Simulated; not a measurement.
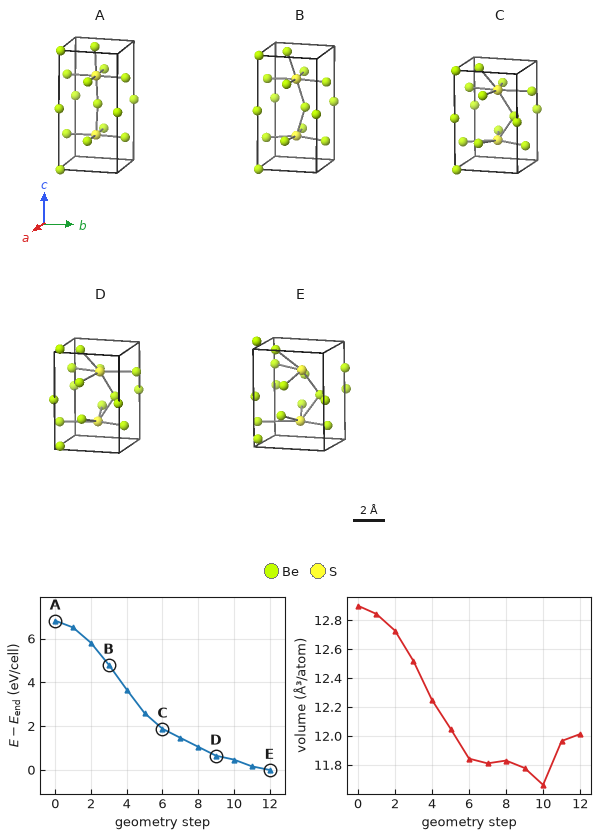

Frames of a relaxation of crystalline Be$_{4}$S (a generated structure, set up in P1) (coarse preliminary run), marked on the history of the run. Style: ball-and-stick. Shown: the cell of the calculation, slightly off an axis.

Theory: DFT PBE, scalar-relativistic, plane waves, PAW.

Input file:
```yaml
crystal:
  lattice:
    - [3.9533068976, 0.0152069422, -0.028993673]
    - [0.0152069422, 4.0363474761, 0.0056600764]
    - [-0.057987346, 0.0113201527, 8.0852602481]
  atoms:
    - { symbol: Be, position: [0.0032003399, 0.4908240093, 0.2519742737] }
    - { symbol: Be, position: [0.0042011971, 0.4941674406, 0.7498726716] }
    - { symbol: Be, position: [0.5014445831, 0.9973853364, 0.2451782314] }
    - { symbol: Be, position: [0.4939744381, 0.998283233, 0.7442451006] }
    - { symbol: Be, position: [0.5189735934, 0.4775681587, -0.0072897929] }
    - { symbol: Be, position: [0.4992456124, 0.5231122365, 0.5129558062] }
    - { symbol: Be, position: [-0.0017382766, 0.0044356069, 0.5095516046] }
    - { symbol: Be, position: [-0.0162508969, 0.022453101, -0.0043199152] }
    - { symbol: S, position: [0.4993408645, 0.496911701, 0.2509385854] }
    - { symbol: S, position: [0.497608545, 0.4948591766, 0.7468934345] }
basis:
  ecutwfc: 420
kpoints:
  mp_grid: { grid: [6, 6, 4] }
hamiltonian:
  xc: pbe
scf:
  occupations: { method: gaussian, width: 0.2 }
  lower_state_search: "off"
output:
  forces: true
  stress: true
  eigenvalues: true
relax:
  adjacent_minimum: "off"
  f_tol: 0.025
  max_steps: 60
  cell: { stress_tol: 0.25 }
```

Run as
```bash
dft run input.yaml --threads 1 --pin off --max-ram 2048MiB --backend cpu --events-out ev --progress --plain --runs-dir out
```

### What happens along the run?

The run was cut off at its time limit before the relaxation converged, so the last structure is only a point on the way. Over 12 geometry steps the energy falls by 6.821 eV per cell of the calculation. Largest force component: 1.7 eV/Å at the start, 0.49 eV/Å at the end. The pressure goes from 0.49 to −0.75 GPa. The atom that moves furthest relative to the cell is Be5 (1.45 Å roughly along [2 −3 0]). Largest moves by element: Be 1.45 Å, S 0.28 Å. The volume changes by −6.9 %, with a 3.953 → 3.851 Å (−2.6 %), b 4.036 → 4.753 Å (+17.8 %), c 8.085 → 6.648 Å (−17.8 %), α 89.8° → 91.2°, β 90.8° → 89.3°, γ 89.6° → 99.0°. Near-neighbour distances that change, for instance: Be8–S9 3.470 → 2.231 Å, Be4–S10 2.032 → 2.903 Å, Be3–S9 2.017 → 2.833 Å, Be5–S10 1.989 → 2.296 Å. New near contacts form: Be8–S9 (3.47 → 2.23 Å). Near contacts open: Be4–S10 (2.03 → 2.90 Å). Bond angles that change, for instance: S9–Be5–S10 173.9° → 85.9°, S9–Be6–S10 173.7° → 106.4°, Be1–S9–Be1 178.5° → 127.7°. The space group stays P1 (No. 1). From step 0 to 3: Be6 moves most (0.53 Å), volume −3.0 %, energy −2.016 eV per cell of the calculation. From step 3 to 6: Be6 moves most (0.57 Å), volume −5.4 %, energy −2.920 eV per cell of the calculation. From step 6 to 9: Be atoms move most (0.48 Å), volume −0.5 %, energy −1.235 eV per cell of the calculation. From step 9 to 12: Be atoms move most (0.46 Å), volume +2.0 %, energy −0.650 eV per cell of the calculation.

Cost: the PBE cell relaxation behind this (10 atoms in its input) was stopped at its time limit after 7.1 min of wall time on one thread of Arm Neoverse V1, with a peak memory of 0.46 GiB. The host was shared with other jobs. The program was a development build.
